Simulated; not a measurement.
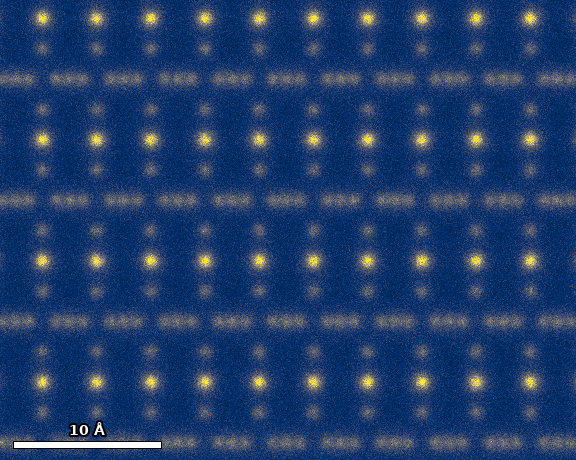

Integrated-DPC-like image of a crystal. Simulated as the projected potential of neutral atoms (B = 0.5 Å²) blurred by a 0.50 Å probe, the thin-sample limit of integrated differential phase contrast. Shot noise was added.

Q: Give the net of the columns and its spacings.

A: The pattern repeats on a rectangular net of 3.7 × 8.3 Å.

Q: What is the plane group of the image?

A: p2mm: mirror lines in two perpendicular directions, with twofold points where they cross.

Q: How many columns does the smallest repeating cell hold, and how many levels of brightness?

A: 6 columns in the primitive cell of 30.4 Å², with 2 levels of brightness (about 100, 35 % of the brightest, counted from the darkest point).

The crystal is Ba (Pm-3n, No. 223) seen along [210]. Atomic positions: the input geometry of an electronic-structure calculation (not necessarily at equilibrium); the starting structure was generated, so it need not be a known form of this composition.

The run behind this (8 atoms in its input) took 3.9 s (wall time) on 4 threads of Intel Xeon 6975P-C (Granite Rapids), with a peak memory of 1.2 GiB. The host was shared, so the time is rough. The program was a development build.
